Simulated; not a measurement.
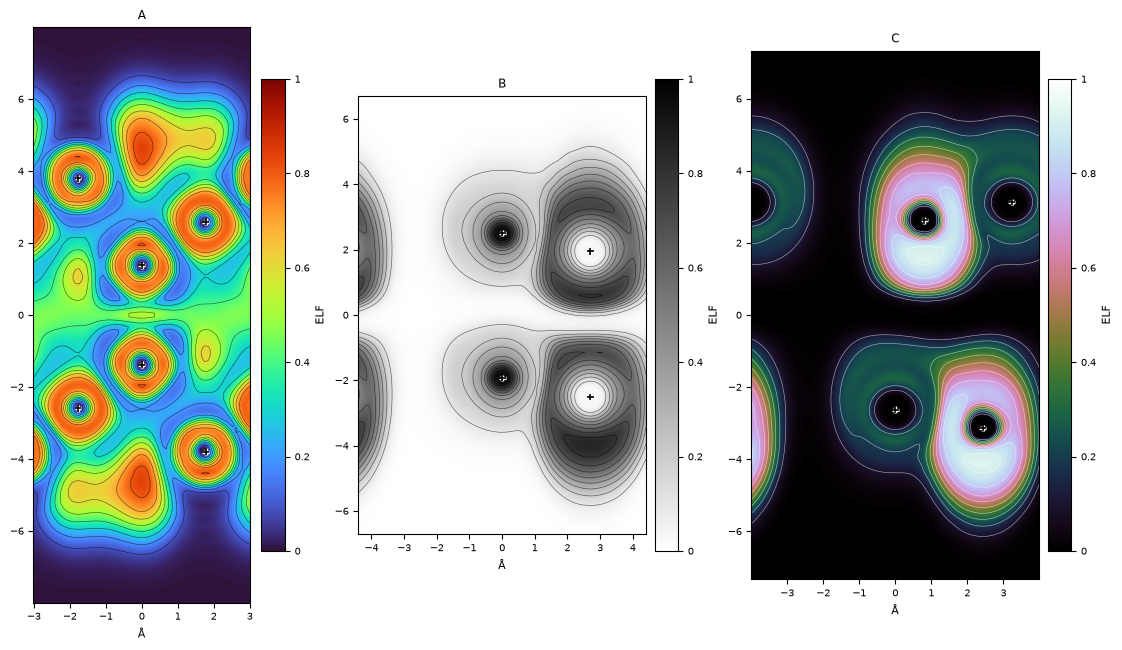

The electron localisation function of 3 systems, each on a plane through atoms (crosses mark nuclei in the plane).

Theory: DFT PBE+D3(BJ), scalar-relativistic, plane waves, PAW.

System 1: CdTe (slab), the (110) plane of the calculation cell, a cut from vacuum to vacuum. A point of a scan over the structure, not its minimum; PAW files of the earlier set (soft_1).

System 2: Ta₂N (slab), the (110) plane of the calculation cell, a cut from vacuum to vacuum. A point of a scan over the structure, not its minimum; PAW files of the earlier set (soft_1).

```cif
data_structure
_symmetry_space_group_name_H-M 'P 1'
_symmetry_Int_Tables_number 1
_cell_length_a 3.0709
_cell_length_b 3.0709
_cell_length_c 22.2140
_cell_angle_alpha 90.000
_cell_angle_beta 90.000
_cell_angle_gamma 120.000
_cell_volume 181.42
loop_
_atom_site_label
_atom_site_type_symbol
_atom_site_fract_x
_atom_site_fract_y
_atom_site_fract_z
_atom_site_occupancy
Ta1 Ta 0.33333 0.66667 0.31107 1
Ta2 Ta 0.66667 0.33333 0.20257 1
N1 N 0.00000 0.00000 0.25695 1
Ta3 Ta 0.00000 0.00000 0.54438 1
Ta4 Ta 0.33333 0.66667 0.43589 1
N2 N 0.66667 0.33333 0.49001 1
```

System 3: InP (slab), the (110) plane of the calculation cell, a cut from vacuum to vacuum. A point of a scan over the structure, not its minimum; PAW files of the earlier set (soft_1).

```xyz
4
Lattice="4.2028 0.0000 0.0000 -2.1014 3.6397 0.0000 0.0000 0.0000 18.5085" Properties=species:S:1:pos:R:3 pbc="T T T"
In    0.0000    2.4265    5.0043
P     2.1014    1.2132    4.5000
In    2.8019    0.8088   10.7684
P     0.7004    2.0221   10.2642
```

> Match each panel to its system.

Panel A is system 2, Ta₂N: the plane holds Ta and N. Ta–N (2.14 Å): the ELF peaks at about 0.80 in the valence shell of N, 0.6 Å from its nucleus, and drops to about 0.20 between the two atoms (no shared electron pair shows on this line). Panel B is system 1, CdTe: the plane holds Cd and Te. Cd–Te (2.76 Å): the ELF is about 0.50 at the midpoint. Panel C is system 3, InP: the plane holds In and P. In–P (2.48 Å): the ELF peaks at about 0.85 in the valence shell of P, 0.8 Å from its nucleus, and is about 0.55 at the midpoint.

Wall time of the runs: PBE+D3(BJ) single point (4 atoms), 25 s; PBE+D3(BJ) relaxation (2 runs, 4 to 6 atoms), 58 s to 2.3 min each. They ran on one thread of Arm Neoverse V1 or Arm Neoverse V2. Launch command: `dft run input.yaml --threads 1 --pin off --max-ram 3072MiB --backend cpu --events-out ev --progress --plain --runs-dir out`. Each time covers all that its run computed. The hosts were shared with other jobs. The program was a development build.
